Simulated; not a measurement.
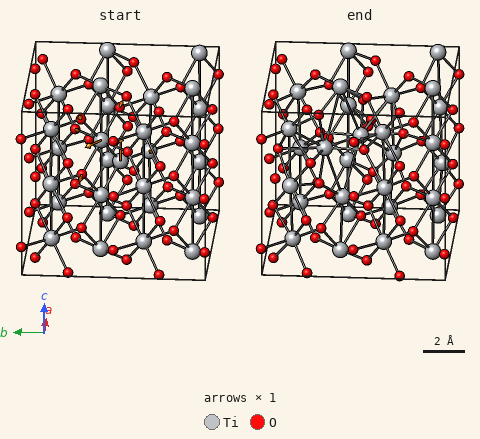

The structure of a defect cell of composition Ti₂₅O₄₇ (cell charge −2) before (left) and after (right) a relaxation, at one scale. The orange arrows give the displacements, at their true length.

The picture is a ball-and-stick view of the cell of the calculation (origin shifted), seen from a free direction.

Computed with DFT, PBEsol, PAW, plane waves. Settings: plane-wave cutoff 420 eV; k-point mesh 1 × 1 × 1; mesh shifted by (0.25, 0.25, 0.25); collinear spin; atoms relaxed in a fixed cell; force threshold 0.03 eV/Å; at most 80 steps.

### Describe what moved and what it gained.

A Ti atom moves most: 1.39 Å along +c. Largest moves by element: Ti 1.39 Å, O 0.48 Å. The lattice vectors keep their values. Among the contacts that change: Ti–Ti 4.596 → 3.240 Å, O–Ti 1.885 → 3.192 Å, Ti–Ti 1.957 → 3.206 Å, O–Ti 3.471 → 2.326 Å. New near contacts form, among them: O–Ti (2.74 → 2.14 Å), O–Ti (2.74 → 2.16 Å), O–Ti (2.75 → 2.10 Å), O–Ti (2.77 → 2.09 Å). Near contacts open, among them: O–Ti (1.88 → 3.19 Å). Among the angles between lasting bonds that change: Ti–Ti–Ti 130.7° → 77.4°, Ti–O–Ti 130.1° → 91.4°, Ti–O–Ti 131.5° → 94.0°. The energy falls by 7.339 eV per cell of the calculation in 20 geometry steps. Largest force component: 3.2 eV/Å at the start, 0.023 eV/Å at the end. The program noted that the starting moments weren't kept. Cost: 83 s on 1 × NVIDIA GB300 Max-Q with 8 threads of Arm Neoverse-V2, peak memory 2.4 GiB.

Limits of the set-up: the cell is charged, on a uniform background, and energies carry no finite-size correction.
